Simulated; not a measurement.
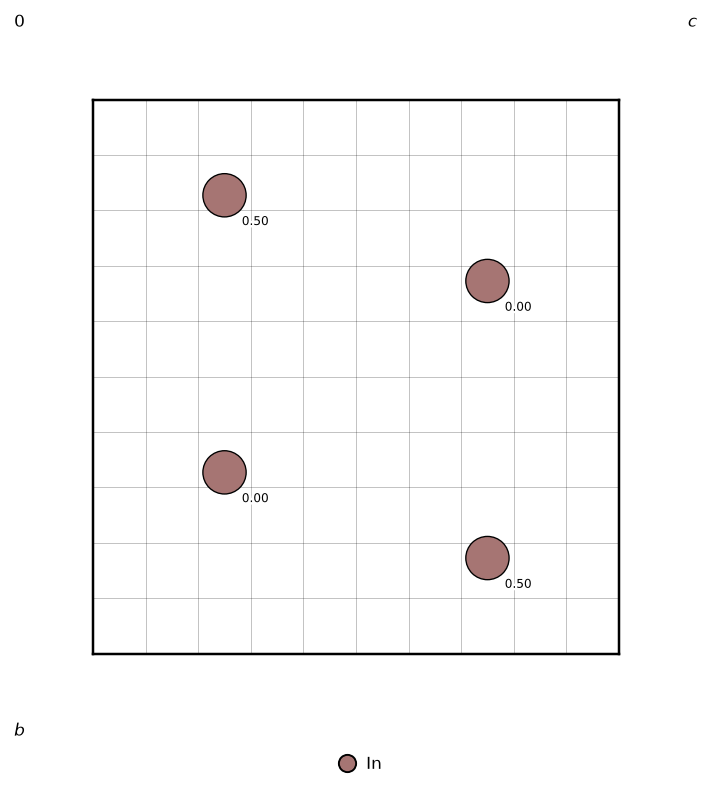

Plan of a unit cell projected along a (b down the page, c across); the numbers are heights as fractions of a, and atoms on the cell's edges are repeated. The grid marks tenths of b and c. Source: coordinates from a relaxation with DFT PBE, scalar-relativistic, plane waves, PAW; the starting structure was generated, so it need not be a known form of this composition. The drawing is computed from the coordinates (standard cell, symmetry found to 0.002 Å).

a = 3.461 Å, b = 5.812 Å, c = 5.515 Å, α = 90.00°, β = 90.00°, γ = 90.00°.

Question: What does the cell contain?

Answer: 4 In: In, Z = 4.

Question: Give the fractional coordinates of all atoms, to two places.

Answer:
| atom | x | y | z |
| --- | --- | --- | --- |
| In | 0.50 | 0.17 | 0.25 |
| In | 0.50 | 0.83 | 0.75 |
| In | 0.00 | 0.67 | 0.25 |
| In | 0.00 | 0.33 | 0.75 |

Timing: the PBE cell relaxation behind this (2 atoms in its input) needed 2.8 min on one thread (processor not recorded). The program was a development build.
